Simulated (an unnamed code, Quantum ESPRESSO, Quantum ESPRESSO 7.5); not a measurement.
# Ballistic transmission: BN in line between two Ru chains

How well does the junction conduct in the ballistic limit? It is: BN in line between two Ru chains.

Calculated with Quantum ESPRESSO 7.5; plane-wave DFT, PBEsol, GBRV ultrasoft pseudopotentials (cross-check by the unnamed code with PAW datasets).

### 1. The starting structure

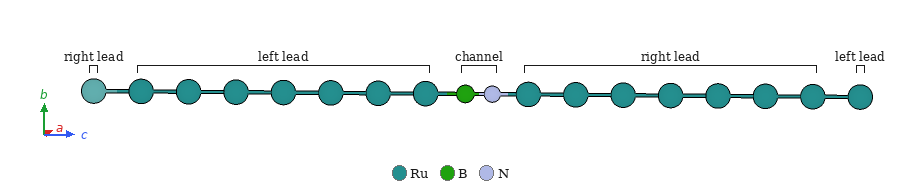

The starting structure, seen from the side, with the c axis across the page (ruthenium teal, boron green, nitrogen light blue). Some periodic images of atoms are drawn too.

The cell holds 16 atoms: 14 Ru, 1 B and 1 N. Its edges and angles: a = 7.500 Å, b = 7.500 Å, c = 34.125 Å, α = 90.0°, β = 90.0°, γ = 90.0°. Regions: left lead, 7 atoms (7 Ru); channel, 2 atoms (1 B and 1 N); right lead, 7 atoms (7 Ru). Vacuum lies along a and b. The structure is stacked along c, and the current runs across the ab planes.

### 2. Self-consistent run

One periodic cell holds a stretch of lead, the junction and more lead; the atoms stay as built.

scf.in

```
&control
  prefix = 'scf'
  outdir = './out'
  pseudo_dir = './pseudo'
  calculation = 'scf'
  tprnfor = .true.
/
&system
  ibrav = 0
  nat = 16
  ntyp = 3
  ecutwfc = 34
  ecutrho = 170
  occupations = 'smearing'
  smearing = 'mv'
  degauss = 0.01
/
&electrons
  conv_thr = 1e-07
  mixing_beta = 0.25
  electron_maxstep = 120
  mixing_mode = 'local-TF'
/
ATOMIC_SPECIES
  Ru  101.0700  ru_pbesol_v1.2.uspp.F.UPF
  B   10.8100  b_pbesol_v1.4.uspp.F.UPF
  N   14.0070  n_pbesol_v1.2.uspp.F.UPF
CELL_PARAMETERS angstrom
  7.50000000000000 0.00000000000000 0.00000000000000
  0.00000000000000 7.50000000000000 0.00000000000000
  0.00000000000000 0.00000000000000 34.12500000000000
ATOMIC_POSITIONS crystal
  Ru  0.500000000000 0.500000000000 0.000000000000
  Ru  0.500000000000 0.500000000000 0.065934065934
  Ru  0.500000000000 0.500000000000 0.131868131868
  Ru  0.500000000000 0.500000000000 0.197802197802
  Ru  0.500000000000 0.500000000000 0.263736263736
  Ru  0.500000000000 0.500000000000 0.329670329670
  Ru  0.500000000000 0.500000000000 0.395604395604
  B   0.500000000000 0.500000000000 0.450860073260
  N   0.500000000000 0.500000000000 0.488369230769
  Ru  0.500000000000 0.500000000000 0.538461538462
  Ru  0.500000000000 0.500000000000 0.604395604396
  Ru  0.500000000000 0.500000000000 0.670329670330
  Ru  0.500000000000 0.500000000000 0.736263736264
  Ru  0.500000000000 0.500000000000 0.802197802198
  Ru  0.500000000000 0.500000000000 0.868131868132
  Ru  0.500000000000 0.500000000000 0.934065934066
K_POINTS automatic
  1 1 3 0 0 0
```

The run is started by

```sh
OMP_NUM_THREADS=1 mpirun -n 4 pw.x -nk 1 -in scf.in > scf.out
```

The log of the run:

```text
Program PWSCF v.7.5 starts
[citation notice left out]

     Parallel version (MPI & OpenMP), running on       4 processor cores
     Number of MPI processes:                 4
     Threads/MPI process:                     1

     MPI processes distributed on     1 nodes
[...]
Current dimensions of program PWSCF are:
     Max number of different atomic species (ntypx) = 10
     Max number of k-points (npk) =  40000
     Max angular momentum in pseudopotentials (lmaxx) =  4
     Message from routine setup:
     using ibrav=0 with symmetry is DISCOURAGED, use correct ibrav instead

     R & G space division:  proc/nbgrp/npool/nimage =       4
     Subspace diagonalization in iterative solution of the eigenvalue problem:
     a serial algorithm will be used

     Parallelization info
     --------------------
     sticks:   dense  smooth     PW     G-vecs:    dense   smooth      PW
     Min         677     544    138               121195    86766   11040
     Max         678     545    139               121218    86781   11053
     Sum        2709    2177    553               484807   347087   44185

     Using Slab Decomposition

     bravais-lattice index     =            0
     lattice parameter (alat)  =      14.1729  a.u.
     unit-cell volume          =   12953.6389 (a.u.)^3
     number of atoms/cell      =           16
     number of atomic types    =            3
     number of electrons       =       232.00
     number of Kohn-Sham states=          139
     kinetic-energy cutoff     =      34.0000  Ry
     charge density cutoff     =     170.0000  Ry
     scf convergence threshold =      1.0E-07
     mixing beta               =       0.2500
     number of iterations used =            8  local-TF  mixing
     Exchange-correlation= SLA  PW   PSX  PSC
                           (   1   4  10   8   0   0   0)

     celldm(1)=  14.172946  celldm(2)=   0.000000  celldm(3)=   0.000000
     celldm(4)=   0.000000  celldm(5)=   0.000000  celldm(6)=   0.000000

     crystal axes: (cart. coord. in units of alat)
               a(1) = (   1.000000   0.000000   0.000000 )
               a(2) = (   0.000000   1.000000   0.000000 )
               a(3) = (   0.000000   0.000000   4.550000 )

     reciprocal axes: (cart. coord. in units 2 pi/alat)
               b(1) = (  1.000000  0.000000  0.000000 )
               b(2) = (  0.000000  1.000000  0.000000 )
               b(3) = (  0.000000  0.000000  0.219780 )

     PseudoPot. # 1 for Ru read from file:
     ./pseudo/ru_pbesol_v1.2.uspp.F.UPF
     Pseudo is Ultrasoft + core correction, Zval = 16.0
     Generated by new atomic code, or converted to UPF format
     Using radial grid of  967 points,  6 beta functions with:
                l(1) =   0
                l(2) =   0
                l(3) =   1
                l(4) =   1
                l(5) =   2
                l(6) =   2
     Q(r) pseudized with  8 coefficients,  rinner =    1.300   1.300   1.300
                                                       1.300   1.300

     PseudoPot. # 2 for B  read from file:
     ./pseudo/b_pbesol_v1.4.uspp.F.UPF
     Pseudo is Ultrasoft + core correction, Zval =  3.0
     Generated by new atomic code, or converted to UPF format
     Using radial grid of  781 points,  4 beta functions with:
                l(1) =   0
                l(2) =   0
                l(3) =   1
                l(4) =   1
     Q(r) pseudized with  8 coefficients,  rinner =    1.100   1.100   1.100

     PseudoPot. # 3 for N  read from file:
     ./pseudo/n_pbesol_v1.2.uspp.F.UPF
     Pseudo is Ultrasoft + core correction, Zval =  5.0
     Generated by new atomic code, or converted to UPF format
     Using radial grid of  729 points,  4 beta functions with:
                l(1) =   0
                l(2) =   0
                l(3) =   1
                l(4) =   1
     Q(r) pseudized with  8 coefficients,  rinner =    0.900   0.900   0.900

     atomic species   valence    mass     pseudopotential
     Ru               16.00   101.07000     Ru( 1.00)
     B                 3.00    10.81000     B ( 1.00)
     N                 5.00    14.00700     N ( 1.00)

      8 Sym. Ops. (no inversion) found

   Cartesian axes

     site n.     atom                  positions (alat units)
         1        Ru     tau(   1) = (   0.5000000   0.5000000   0.0000000  )
         2        Ru     tau(   2) = (   0.5000000   0.5000000   0.3000000  )
         3        Ru     tau(   3) = (   0.5000000   0.5000000   0.6000000  )
         4        Ru     tau(   4) = (   0.5000000   0.5000000   0.9000000  )
         5        Ru     tau(   5) = (   0.5000000   0.5000000   1.2000000  )
         6        Ru     tau(   6) = (   0.5000000   0.5000000   1.5000000  )
         7        Ru     tau(   7) = (   0.5000000   0.5000000   1.8000000  )
         8        B      tau(   8) = (   0.5000000   0.5000000   2.0514133  )
         9        N      tau(   9) = (   0.5000000   0.5000000   2.2220800  )
        10        Ru     tau(  10) = (   0.5000000   0.5000000   2.4500000  )
        11        Ru     tau(  11) = (   0.5000000   0.5000000   2.7500000  )
        12        Ru     tau(  12) = (   0.5000000   0.5000000   3.0500000  )
        13        Ru     tau(  13) = (   0.5000000   0.5000000   3.3500000  )
        14        Ru     tau(  14) = (   0.5000000   0.5000000   3.6500000  )
        15        Ru     tau(  15) = (   0.5000000   0.5000000   3.9500000  )
        16        Ru     tau(  16) = (   0.5000000   0.5000000   4.2500000  )

     number of k points=     2  Marzari-Vanderbilt smearing, width (Ry)=  0.0100
                       cart. coord. in units 2pi/alat
        k(    1) = (   0.0000000   0.0000000   0.0000000), wk =   0.6666667
        k(    2) = (   0.0000000   0.0000000   0.0732601), wk =   1.3333333

     Dense  grid:   484807 G-vectors     FFT dimensions: (  60,  60, 270)

     Smooth grid:   347087 G-vectors     FFT dimensions: (  54,  54, 240)

     Estimated max dynamical RAM per process >     609.71 MB

     Estimated total dynamical RAM >       2.38 GB

     Initial potential from superposition of free atoms

     starting charge     217.9995, renormalised to     232.0000

     negative rho (up, down):  1.008E+00 0.000E+00
     Starting wfcs are  190 randomized atomic wfcs

     total cpu time spent up to now is        4.4 secs

     per-process dynamical memory:   171.3 Mb

     Self-consistent Calculation

     iteration #  1     ecut=    34.00 Ry     beta= 0.25
     Davidson diagonalization with overlap
     ethr =  1.00E-02,  avg # of iterations =  4.0

[...]
iteration # 12     ecut=    34.00 Ry     beta= 0.25
[...]
negative rho (up, down):  1.523E+00 0.000E+00

[...]
total energy              =   -2741.23922803 Ry
     estimated scf accuracy    <      35.17215018 Ry

     iteration # 13     ecut=    34.00 Ry     beta= 0.25
[...]
negative rho (up, down):  1.572E+00 0.000E+00

[...]
total energy              =   -2740.21754516 Ry
     estimated scf accuracy    <      27.01034015 Ry

     iteration # 14     ecut=    34.00 Ry     beta= 0.25
[...]
negative rho (up, down):  1.497E+00 0.000E+00

[...]
total energy              =   -2740.97351962 Ry
     estimated scf accuracy    <       5.47866272 Ry

[...]
iteration # 36     ecut=    34.00 Ry     beta= 0.25
[...]
negative rho (up, down):  9.515E-01 0.000E+00

[...]
total energy              =   -2740.93945692 Ry
     estimated scf accuracy    <       0.00000713 Ry

     iteration # 37     ecut=    34.00 Ry     beta= 0.25
[...]
negative rho (up, down):  9.516E-01 0.000E+00

[...]
total energy              =   -2740.93945782 Ry
     estimated scf accuracy    <       0.00000278 Ry

     iteration # 38     ecut=    34.00 Ry     beta= 0.25
[...]
negative rho (up, down):  9.517E-01 0.000E+00

[...]
total energy              =   -2740.93945814 Ry
     estimated scf accuracy    <       0.00000374 Ry

     iteration # 39     ecut=    34.00 Ry     beta= 0.25
[...]
negative rho (up, down):  9.517E-01 0.000E+00

[...]
total energy              =   -2740.93945841 Ry
     estimated scf accuracy    <       0.00000184 Ry

     iteration # 40     ecut=    34.00 Ry     beta= 0.25
[...]
negative rho (up, down):  9.517E-01 0.000E+00

[...]
total energy              =   -2740.93945831 Ry
     estimated scf accuracy    <       0.00000046 Ry

     iteration # 41     ecut=    34.00 Ry     beta= 0.25
[...]
negative rho (up, down):  9.517E-01 0.000E+00

[...]
total energy              =   -2740.93945827 Ry
     estimated scf accuracy    <       0.00000022 Ry

     iteration # 42     ecut=    34.00 Ry     beta= 0.25
[...]
negative rho (up, down):  9.517E-01 0.000E+00

[...]
total energy              =   -2740.93945825 Ry
     estimated scf accuracy    <       0.00000017 Ry

     iteration # 43     ecut=    34.00 Ry     beta= 0.25
[...]
negative rho (up, down):  9.517E-01 0.000E+00

[...]
End of self-consistent calculation

          k = 0.0000 0.0000 0.0000 ( 43399 PWs)   bands (ev):

   -74.6042 -74.6003 -74.5782 -74.5494 -74.5031 -74.4530 -74.4094 -74.3644
   -74.3139 -74.2635 -74.2139 -74.1828 -74.1644 -73.9800 -46.2311 -46.1770
   -46.0708 -45.9160 -45.6931 -45.4442 -45.1767 -44.9026 -44.6236 -44.3505
   -44.3505 -44.3459 -44.3315 -44.3315 -44.3168 -44.3168 -44.2885 -44.2885
   -44.2439 -44.2439 -44.2172 -44.2172 -44.1847 -44.1847 -44.1471 -44.1471
   -44.1154 -44.1100 -44.1100 -44.0641 -44.0641 -44.0400 -44.0400 -44.0213
   -44.0213 -44.0090 -44.0090 -43.9327 -43.8070 -43.8070 -43.7897 -43.6986
   -17.7107  -9.7823  -7.6970  -7.4487  -7.1388  -6.6282  -6.6282  -6.4599
    -6.0309  -6.0309  -5.9102  -5.9102  -5.9007  -5.6246  -5.6246  -5.3950
    -5.3950  -4.9274  -4.8736  -4.8736  -4.6091  -4.6091  -4.2465  -3.8850
    -3.8850  -3.6047  -3.6047  -3.5347  -3.5262  -3.4946  -3.4863  -3.4235
    -3.4159  -3.4092  -3.3263  -3.3176  -3.3108  -3.2777  -3.1783  -3.1721
    -3.1346  -3.0369  -3.0315  -2.9756  -2.8751  -2.8704  -2.7304  -2.7099
    -2.7099  -2.7039  -2.7001  -2.6402  -2.5453  -2.5420  -2.4826  -2.4826
    -2.3816  -2.3792  -2.2640  -2.2620  -2.2188  -2.1633  -2.1620  -2.1232
    -2.0844  -2.0834  -2.0297  -2.0289  -1.7486  -1.6309  -1.5139  -1.5139
    -1.3019  -1.3019  -1.2335  -1.0680  -0.8169  -0.7397  -0.5649  -0.4278
    -0.4278  -0.2293  -0.2293

          k = 0.0000 0.0000 0.0733 ( 43364 PWs)   bands (ev):

   -74.6042 -74.6003 -74.5782 -74.5494 -74.5031 -74.4530 -74.4094 -74.3644
   -74.3139 -74.2635 -74.2139 -74.1828 -74.1644 -73.9800 -46.2311 -46.1770
   -46.0708 -45.9160 -45.6931 -45.4441 -45.1767 -44.9026 -44.6236 -44.3506
   -44.3506 -44.3459 -44.3315 -44.3315 -44.3168 -44.3168 -44.2885 -44.2885
   -44.2439 -44.2439 -44.2171 -44.2171 -44.1847 -44.1847 -44.1471 -44.1471
   -44.1154 -44.1100 -44.1100 -44.0640 -44.0640 -44.0400 -44.0400 -44.0213
   -44.0213 -44.0091 -44.0091 -43.9327 -43.8070 -43.8070 -43.7897 -43.6986
   -17.7107  -9.7823  -7.6805  -7.4990  -7.0635  -6.6282  -6.6282  -6.5564
    -6.0391  -6.0391  -5.8838  -5.8838  -5.7900  -5.6772  -5.6772  -5.3176
    -5.3176  -5.0511  -4.9893  -4.9893  -4.4637  -4.4637  -4.1130  -4.0687
    -4.0687  -3.5347  -3.5261  -3.4947  -3.4865  -3.4336  -3.4233  -3.4156
    -3.3949  -3.3949  -3.3864  -3.3180  -3.3141  -3.3111  -3.1777  -3.1715
    -3.1463  -3.0377  -3.0322  -2.9651  -2.9636  -2.9636  -2.8739  -2.8693
    -2.7053  -2.7014  -2.6665  -2.6083  -2.5436  -2.5404  -2.3836  -2.3810
    -2.2616  -2.2598  -2.2246  -2.2133  -2.2133  -2.1740  -2.1649  -2.1634
    -2.0836  -2.0825  -2.0302  -2.0292  -1.7880  -1.7880  -1.7028  -1.6395
    -1.3027  -1.0732  -1.0405  -1.0405  -0.7613  -0.6962  -0.6418  -0.6418
    -0.5578  -0.0912  -0.0912

     the Fermi energy is    -2.2084 ev

!    total energy              =   -2740.93945794 Ry
     estimated scf accuracy    <       0.00000007 Ry
     smearing contrib. (-TS)   =      -0.01388652 Ry
     internal energy E=F+TS    =   -2740.92557142 Ry

     The total energy is F=E-TS. E is the sum of the following terms:
     one-electron contribution =   -3990.24480406 Ry
     hartree contribution      =    1956.03852098 Ry
     xc contribution           =    -365.34729992 Ry
     ewald contribution        =    -341.37198843 Ry

     convergence has been achieved in  43 iterations

     negative rho (up, down):  9.517E-01 0.000E+00

     Forces acting on atoms (cartesian axes, Ry/au):

     atom    1 type  1   force =     0.00000000    0.00000000   -0.00210397
     atom    2 type  1   force =     0.00000000    0.00000000    0.01116742
     atom    3 type  1   force =     0.00000000    0.00000000   -0.02701380
     atom    4 type  1   force =     0.00000000    0.00000000    0.02592139
     atom    5 type  1   force =     0.00000000    0.00000000   -0.00459100
     atom    6 type  1   force =     0.00000000    0.00000000    0.00365696
     atom    7 type  1   force =     0.00000000    0.00000000   -0.14353173
     atom    8 type  2   force =     0.00000000    0.00000000   -0.05259648
     atom    9 type  3   force =     0.00000000    0.00000000   -0.01201316
     atom   10 type  1   force =     0.00000000    0.00000000    0.23334195
     atom   11 type  1   force =     0.00000000    0.00000000   -0.05750002
     atom   12 type  1   force =     0.00000000    0.00000000    0.03227751
     atom   13 type  1   force =     0.00000000    0.00000000   -0.01221035
     atom   14 type  1   force =     0.00000000    0.00000000    0.01080636
     atom   15 type  1   force =     0.00000000    0.00000000   -0.01078344
     atom   16 type  1   force =     0.00000000    0.00000000    0.00517236

     Total force =     0.290315     Total SCF correction =     0.000830

[...]
=------------------------------------------------------------------------------=
   JOB DONE.
=------------------------------------------------------------------------------=
```

Run time: 6.2 min. Hardware: 4 MPI ranks of Arm Neoverse V2, shared host; peak memory 2.4 GiB.

Numbers from this step:

| Quantity | Value |
| --- | --- |
| free energy | -37292.3811 eV |
| Fermi energy | -2.208 eV |

The program's own clock; routines nest. Time by routine:

| routine | wall time (s) | calls |
| --- | --- | --- |
| PWSCF | 372.8 | 1 |
| electrons | 366.3 | 1 |
| c_bands | 258.3 | 43 |
| cegterg | 254 | 86 |
| h_psi | 148 | 252 |
| fftw | 115.2 | 62200 |
| vloc_psi | 99.42 | 252 |
| sum_band | 59.5 | 43 |
| calbec | 35.89 | 346 |
| h_psi:calbec | 23.68 | 252 |
| add_vuspsi | 23.4 | 252 |
| s_psi | 23.37 | 252 |
| mix_rho | 23.26 | 43 |
| newd | 22.02 | 44 |

The run needed 43 iterations to bring the estimated error under 1e-07 Ry; the largest force on any atom, held or free, is 6.00 eV/Å.

[end of part 1 of 4]

[Logs are printed without paths, hosts, clocks, repeated set-up lines and the standing remarks that a program may print on its own settings, such as how far it seeks lower states.]

[Hosts, paths, dates, database ids (printed as entryN), source tags and the programs' standing remarks are cut or masked in the printed files.]

[Maps of the electrostatic potential energy from the unnamed code leave out the sawtooth potential of an applied field or a dipole correction, so their vacuum need not be flat; planar profiles and work functions include it.]
